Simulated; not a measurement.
Input file:

```
crystal:
  lattice:
    - [-3.1464525326, 0.0, 0.0]
    - [0.0, 0.0, -5.0938273927]
    - [0.0, -5.4480857791, 0.0]
  atoms:
    - { symbol: Al, position: [0.5, 0.0022467815, 0.1689193255] }
    - { symbol: Ga, position: [0.0, 0.0013312935, 0.6643507611] }
    - { symbol: Al, position: [1.0, 0.5022467815, 0.3310806745] }
    - { symbol: Ga, position: [0.5, 0.5013312935, 0.8356492389] }
    - { symbol: "N", position: [0.5, 0.6277877976, 0.174478734] }
    - { symbol: "N", position: [0.0, 0.6186341274, 0.6597133451] }
    - { symbol: "N", position: [1.0, 0.1277877976, 0.325521266] }
    - { symbol: "N", position: [0.5, 0.1186341274, 0.8402866549] }
basis:
  ecutwfc: 420
kpoints:
  mp_grid: { grid: [8, 6, 4] }
hamiltonian:
  xc: pbesol
scf:
  occupations: { method: gaussian, width: 0.02 }
output:
  forces: true
  stress: true
  eigenvalues: true
  write_density: true
  write_potential: true
  elf: true
  volumetric_format: npy
relax:
  adjacent_minimum: "off"
  f_tol: 0.005
  max_steps: 80
  cell: { stress_tol: 0.05 }
```

Run with:

```sh
dft run input.yaml --threads 2 --pin off --max-ram 5120MiB --backend cpu --events-out ev --progress --plain --runs-dir out
```

Below, planes, directions and counts refer to the conventional cell (a = 3.15 Å, b = 5.45 Å, c = 5.09 Å, α = 90.00°, β = 90.00°, γ = 90.00°).

The fields are those of the relaxed geometry.

Space group Pmn2₁; a generated structure, not necessarily the stable one.

The calculation used DFT PBEsol, scalar-relativistic, plane waves, PAW.

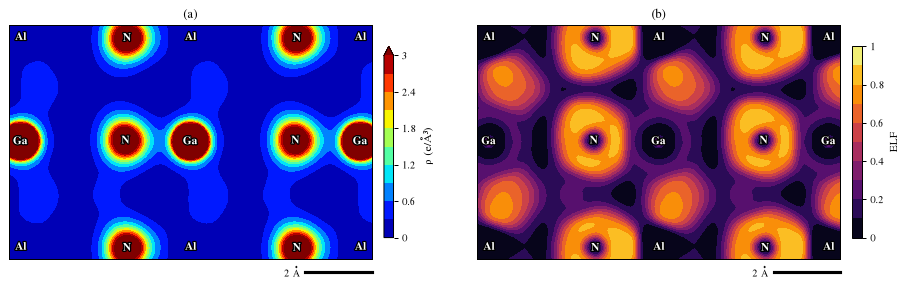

AlGaN₂. (a) valence charge density (pseudo); (b) ELF on the (11̄0) plane of the conventional cell.

In a PAW calculation such maps are meaningful between the atoms, not at the nuclei.

What do the fields say about this system?

Answer.
- The section cuts through Al, Ga and N sites.
- Atoms just off the plane (Al, 0.9 Å away, Ga, 0.9 Å away and N, 0.9 Å away) can leave unmarked features too.
- Al–N (1.91 Å): ρ is about 0.67 e/Å³ halfway; the ELF peaks at about 0.90 in the valence shell of N, 0.7 Å from its nucleus, and is about 0.90 at the midpoint.
- Ga–N (1.95 Å): ρ at the midpoint is about 0.76 e/Å³; the ELF peaks at about 0.85 in the valence shell of N, 0.7 Å from its nucleus, and is about 0.50 at the midpoint.
- Between the atoms the lowest density in this plane is 0.07 e/Å³.

The PBEsol cell relaxation behind this (8 atoms in its input) took 26 s on 2 threads of Arm Neoverse V2, with a peak memory of 0.44 GiB. The host was shared, and the program was a development build.
